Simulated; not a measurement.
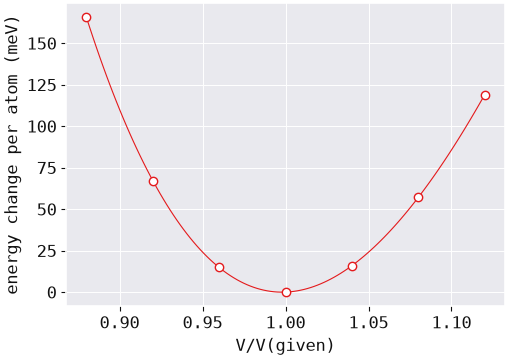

The plot gives the computed energy change per atom against V/V(given).

Calculation: plane-wave DFT, scalar-relativistic PAW made under PBE with cores redone for the functional, no dispersion; the given relaxed cell is scaled uniformly, energy at zero smearing counts from the unscaled cell, pressure at the given Fermi-Dirac smearing is positive in compression. Level: PBEsol, no spin polarisation.

For which of these solids was it computed?
A. Mg, P6/mmm (No. 191), 22.8 Å³/atom
B. Ta, Pm-3m (No. 221), 19.9 Å³/atom
C. Bi, P6/mmm (No. 191), 30.4 Å³/atom

Answer. B, Ta: energy change per atom from 0 meV to 166 meV, V0 19.81 Å³/atom, B0 156 GPa. The others give: Mg, energy change per atom from 0.00 meV to 43.45 meV, V0 22.8 Å³/atom, B0 35.4 GPa; Bi, energy change per atom from 0 meV to 102 meV, V0 30.43 Å³/atom, B0 57.2 GPa.

Cost: 21 timed runs behind this (PBEsol equation of state) needed 0.76 to 2.1 s of wall time each (median 1.5 s), on 2 threads of various AMD EPYC and Arm Neoverse processors. The hosts were shared, and the program was a development build.
